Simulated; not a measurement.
Single-point calculation of AlAs (part 2 of 2)

The same run, continued: AlAs (slab, 8 atoms in the cell); DFT, PBE, all-electron LAPW, scalar-relativistic, no spin polarisation; 8×5×1 k-mesh, Fermi–Dirac smearing of 0.02 eV.

Geometry of the input (Å; fractional positions):
```
4.0507  0.0000  0.0000
0.0000  5.7285  0.0000
0.0000  0.0000  22.0760
Al 0.0000  0.8750  0.3624
As 0.5000  0.6250  0.3624
Al 0.5000  0.3750  0.4541
As 0.0000  0.1250  0.4541
Al 0.0000  0.8750  0.5459
As 0.5000  0.6250  0.5459
Al 0.5000  0.3750  0.6376
As 0.0000  0.1250  0.6376
```

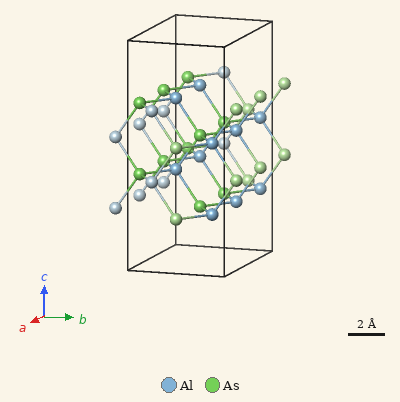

Fig. 1: The structure as given in the input (ball-and-stick view of the 2 × 1 repeat of the cell, with the vacuum cut short, seen slightly off an axis; neighbours outside the cell are drawn fainter).

Output, continued:
```
  k-point 2: bands = ["-184.5991", "-184.5991", "-184.1454", "-184.1454", "-127.9854", "-127.9854", "-127.9646", "-127.9646", "-127.9626", "-127.9626", "-127.5498", "-127.5498", "-127.5278", "-127.5278", "-127.4710", "-127.4710", "-103.8787", "-103.8787", "-103.4849", "-103.4849", "-65.4352", "-65.4352", "-65.3107", "-65.3107", "-65.2897", "-65.2897", "-64.9641", "-64.9641", "-64.9442", "-64.9442", "-64.9399", "-64.9399", "-35.0295", "-35.0294", "-35.0245", "-35.0243", "-35.0173", "-35.0172", "-35.0079", "-35.0077", "-35.0019", "-35.0019", "-34.5997", "-34.5997", "-34.5950", "-34.5949", "-34.5414", "-34.5414", "-34.5258", "-34.5258", "-34.5134", "-34.5134", "-11.4585", "-11.0696", "-10.5481", "-10.4067", "-5.3211", "-5.1504", "-4.2640", "-3.4441", "-1.9517", "-1.8556", "-1.8192", "-1.4371", "-1.1437", "-1.0110", "-0.6941", "-0.5317", "0.6004", "0.7299", "2.1766", "2.4707", "2.5389", "2.9200", "3.7201", "3.8761", "4.5316", "4.5941", "4.6072", "4.7837", "4.8867", "5.2608"]
  k-point 14: bands = ["-184.5991", "-184.5991", "-184.1454", "-184.1454", "-127.9854", "-127.9854", "-127.9646", "-127.9646", "-127.9626", "-127.9626", "-127.5498", "-127.5498", "-127.5278", "-127.5278", "-127.4710", "-127.4710", "-103.8787", "-103.8787", "-103.4849", "-103.4849", "-65.4352", "-65.4352", "-65.3107", "-65.3107", "-65.2898", "-65.2898", "-64.9641", "-64.9641", "-64.9442", "-64.9442", "-64.9400", "-64.9400", "-35.0289", "-35.0289", "-35.0244", "-35.0244", "-35.0175", "-35.0174", "-35.0082", "-35.0082", "-35.0012", "-35.0012", "-34.5989", "-34.5989", "-34.5953", "-34.5953", "-34.5413", "-34.5413", "-34.5261", "-34.5261", "-34.5129", "-34.5129", "-10.6903", "-10.6903", "-9.8825", "-9.8825", "-5.6318", "-5.6318", "-5.2545", "-5.2545", "-3.0832", "-3.0832", "-2.6335", "-2.6335", "-1.7856", "-1.7856", "-0.7579", "-0.7579", "0.6372", "0.6372", "2.9426", "2.9426", "3.4799", "3.4799", "4.1014", "4.1014", "4.8921", "4.8921", "5.2388", "5.2388", "5.6662", "5.6662"]
--- Löwdin populations: 8 sites ---
  site symbol       q [e]
     0     Al     12.5715
     1     As     33.3625
     2     Al     12.6899
     3     As     33.2349
     4     Al     12.6899
     5     As     33.2349
     6     Al     12.5715
     7     As     33.3625
  spilling = 0.001534 (of n_electrons = 184.000000)
```

File dos.tsv:
```
# E-E_F[eV]	g_bin_mean(E)[states/eV]	N(E)
# format = dft-dos/2
# fermi_ev = -0.071841
# fermi_mp_grid = 8 5 1
# fermi_mp_shift = 0 0 0
# g_bin_mean(E): the states in a bin one row spacing wide, centred on E, divided by that spacing. States that the method places at a single energy (under output.dos.method: tetrahedron, those of a tetrahedron whose four corners have one energy) are counted whole in the row whose bin holds that energy (on the edge of two bins, in the lower row). The sum of g_bin_mean over a run of rows, times the row spacing, is the number of states from half a spacing under the first of them to half a spacing over the last (a plain sum, not the trapezoid rule).
-14.000000	0.000000e0	1.040000e2
-13.800000	0.000000e0	1.040000e2
-13.600000	0.000000e0	1.040000e2
-13.400000	0.000000e0	1.040000e2
-13.200000	0.000000e0	1.040000e2
-13.000000	0.000000e0	1.040000e2
-12.800000	0.000000e0	1.040000e2
-12.600000	0.000000e0	1.040000e2
-12.400000	0.000000e0	1.040000e2
-12.200000	0.000000e0	1.040000e2
-12.000000	0.000000e0	1.040000e2
-11.800000	5.840792e-1	1.040012e2
-11.600000	1.614934e0	1.042827e2
-11.400000	2.229579e0	1.046216e2
-11.200000	1.714378e0	1.050626e2
-11.000000	3.442237e0	1.053821e2
-10.800000	5.024312e0	1.064555e2
-10.600000	5.390481e0	1.076378e2
-10.400000	1.927609e0	1.081387e2
-10.200000	6.043429e0	1.088763e2
-10.000000	7.175892e0	1.103549e2
-9.800000	4.853069e0	1.120000e2
-9.600000	0.000000e0	1.120000e2
-9.400000	0.000000e0	1.120000e2
-9.200000	0.000000e0	1.120000e2
-9.000000	0.000000e0	1.120000e2
-8.800000	0.000000e0	1.120000e2
-8.600000	0.000000e0	1.120000e2
-8.400000	0.000000e0	1.120000e2
-8.200000	0.000000e0	1.120000e2
-8.000000	0.000000e0	1.120000e2
-7.800000	0.000000e0	1.120000e2
-7.600000	0.000000e0	1.120000e2
-7.400000	0.000000e0	1.120000e2
-7.200000	0.000000e0	1.120000e2
-7.000000	0.000000e0	1.120000e2
-6.800000	0.000000e0	1.120000e2
-6.600000	0.000000e0	1.120000e2
-6.400000	0.000000e0	1.120000e2
-6.200000	0.000000e0	1.120000e2
-6.000000	0.000000e0	1.120000e2
-5.800000	0.000000e0	1.120000e2
-5.600000	5.397486e-1	1.120000e2
-5.400000	7.598478e0	1.125643e2
-5.200000	7.971012e0	1.144448e2
-5.000000	7.221106e0	1.163151e2
-4.800000	2.327033e0	1.169348e2
-4.600000	1.824830e0	1.173124e2
-4.400000	1.923293e0	1.176853e2
-4.200000	3.167012e0	1.182102e2
-4.000000	1.473147e0	1.186681e2
-3.800000	1.223168e0	1.189377e2
-3.600000	8.781862e-1	1.191384e2
-3.400000	1.500818e0	1.193624e2
-3.200000	4.976854e0	1.199107e2
-3.000000	7.021732e0	1.213296e2
-2.800000	4.345854e0	1.224510e2
-2.600000	4.199625e0	1.230317e2
-2.400000	8.298667e0	1.244580e2
-2.200000	6.761691e0	1.257363e2
-2.000000	7.437387e0	1.274051e2
-1.800000	5.883671e0	1.287769e2
-1.600000	5.132731e0	1.298465e2
-1.400000	3.769990e0	1.307685e2
-1.200000	2.253074e0	1.313330e2
-1.000000	1.725578e0	1.317363e2
-0.800000	8.800724e-1	1.319877e2
-0.600000	1.391932e1	1.331711e2
-0.400000	5.745919e0	1.360000e2
-0.200000	0.000000e0	1.360000e2
0.000000	0.000000e0	1.360000e2
0.200000	0.000000e0	1.360000e2
0.400000	1.812983e-1	1.360025e2
0.600000	7.058122e0	1.365831e2
0.800000	7.397426e0	1.383350e2
1.000000	3.206791e0	1.392807e2
1.200000	1.973270e0	1.398017e2
1.400000	1.830932e-1	1.400000e2
1.600000	0.000000e0	1.400000e2
1.800000	1.154330e-1	1.400053e2
2.000000	8.452996e-1	1.400776e2
2.200000	1.680658e0	1.403402e2
2.400000	2.394875e0	1.407386e2
2.600000	3.741078e0	1.413409e2
2.800000	5.580276e0	1.422109e2
3.000000	8.690485e0	1.438535e2
3.200000	6.144297e0	1.452841e2
3.400000	5.239654e0	1.463700e2
3.600000	6.237078e0	1.476827e2
3.800000	5.261042e0	1.485908e2
4.000000	6.433615e0	1.498006e2
4.200000	6.847384e0	1.510694e2
4.400000	7.663380e0	1.525739e2
4.600000	8.858820e0	1.543364e2
4.800000	8.742807e0	1.558874e2
5.000000	7.978275e0	1.577967e2
5.200000	8.607778e0	1.592607e2
5.400000	7.567109e0	1.610895e2
5.600000	5.542688e0	1.623379e2
5.800000	4.267168e0	1.632898e2
6.000000	1.560800e0	1.639592e2
6.200000	0.000000e0	1.640000e2
6.400000	0.000000e0	1.640000e2
6.600000	0.000000e0	1.640000e2
6.800000	0.000000e0	1.640000e2
7.000000	0.000000e0	1.640000e2
7.200000	0.000000e0	1.640000e2
7.400000	0.000000e0	1.640000e2
7.600000	0.000000e0	1.640000e2
7.800000	0.000000e0	1.640000e2
8.000000	0.000000e0	1.640000e2
```

File populations.tsv:
```
# site	symbol	l	j	q
# orbitals = lowdin
# n_electrons = 184.000000
# spilling = 0.001534
# projection_atom_Al: 1s2 2s2 2p6 3s2 3p1
# projection_atom_As: 1s2 2s2 2p6 3s2 3p6 3d10 4s2 4p3
0	Al	0_1S	-	1.999904
0	Al	0_2S	-	1.991091
0	Al	0_3S	-	1.079593
0	Al	1_2P	-	5.997590
0	Al	1_3P	-	1.503365
1	As	0_1S	-	1.999988
1	As	0_2S	-	1.999427
1	As	0_3S	-	1.987758
1	As	0_4S	-	1.563996
1	As	1_2P	-	5.999992
1	As	1_3P	-	5.997644
1	As	1_4P	-	3.815559
1	As	2_3D	-	9.998179
2	Al	0_1S	-	1.999880
2	Al	0_2S	-	1.988923
2	Al	0_3S	-	0.941778
2	Al	1_2P	-	5.996706
2	Al	1_3P	-	1.762635
3	As	0_1S	-	1.999986
3	As	0_2S	-	1.999301
3	As	0_3S	-	1.985089
3	As	0_4S	-	1.480031
3	As	1_2P	-	5.999990
3	As	1_3P	-	5.996757
3	As	1_4P	-	3.776206
3	As	2_3D	-	9.997503
4	Al	0_1S	-	1.999880
4	Al	0_2S	-	1.988923
4	Al	0_3S	-	0.941778
4	Al	1_2P	-	5.996706
4	Al	1_3P	-	1.762635
5	As	0_1S	-	1.999986
5	As	0_2S	-	1.999301
5	As	0_3S	-	1.985089
5	As	0_4S	-	1.480031
5	As	1_2P	-	5.999990
5	As	1_3P	-	5.996757
5	As	1_4P	-	3.776206
5	As	2_3D	-	9.997503
6	Al	0_1S	-	1.999904
6	Al	0_2S	-	1.991091
6	Al	0_3S	-	1.079594
6	Al	1_2P	-	5.997590
6	Al	1_3P	-	1.503365
7	As	0_1S	-	1.999988
7	As	0_2S	-	1.999427
7	As	0_3S	-	1.987758
7	As	0_4S	-	1.563996
7	As	1_2P	-	5.999992
7	As	1_3P	-	5.997644
7	As	1_4P	-	3.815557
7	As	2_3D	-	9.998179
```

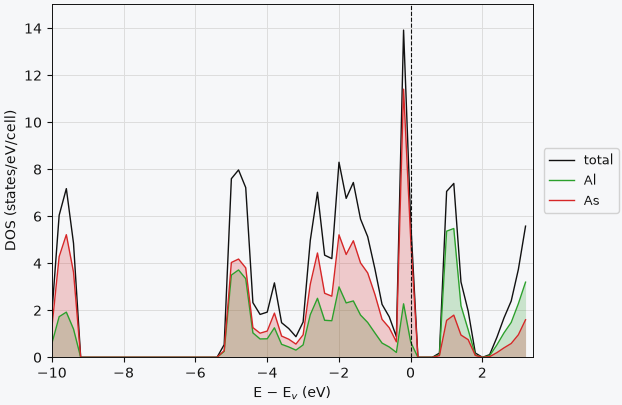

Fig. 2: Density of states (projected on atomic shells), with energies from the valence-band top. There is a gap of 0.77 eV on the k-point mesh.

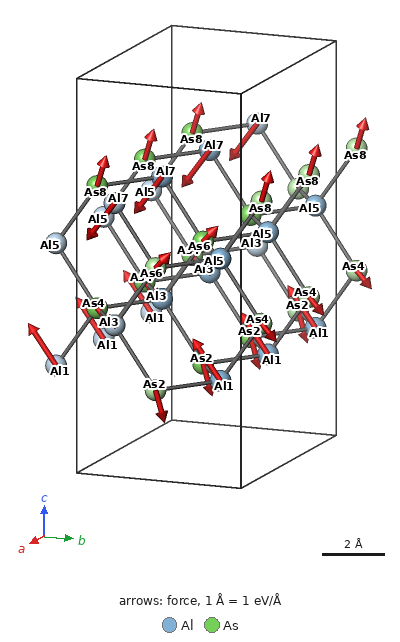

Fig. 3: Forces on the atoms as red arrows (ball-and-stick view of the 2 × 1 repeat of the cell, with the vacuum cut short, seen slightly off an axis; neighbours outside the cell are drawn fainter; atoms are numbered from 1 in the order of the input). The largest act on Al1, Al7 (1.66 eV/Å); As2, As8 (1.11 eV/Å); As4, As6 (0.79 eV/Å). The geometry is not a stationary point of this energy.

Summary:

- outcome: converged
- electrons in bands: 136
- free energy: −272526.3281 eV
- Fermi energy: −0.072 eV
- gap on the k-point mesh: 0.77 eV
- largest force (length of the vector): 1.655 eV/Å
- wall time: 92 s (CPU time 4.5 min)
- peak memory: 1.4 GiB

Hardware used: 3 threads of Intel Xeon Platinum 8488C (Sapphire Rapids). The host was shared, and the program was a development build.
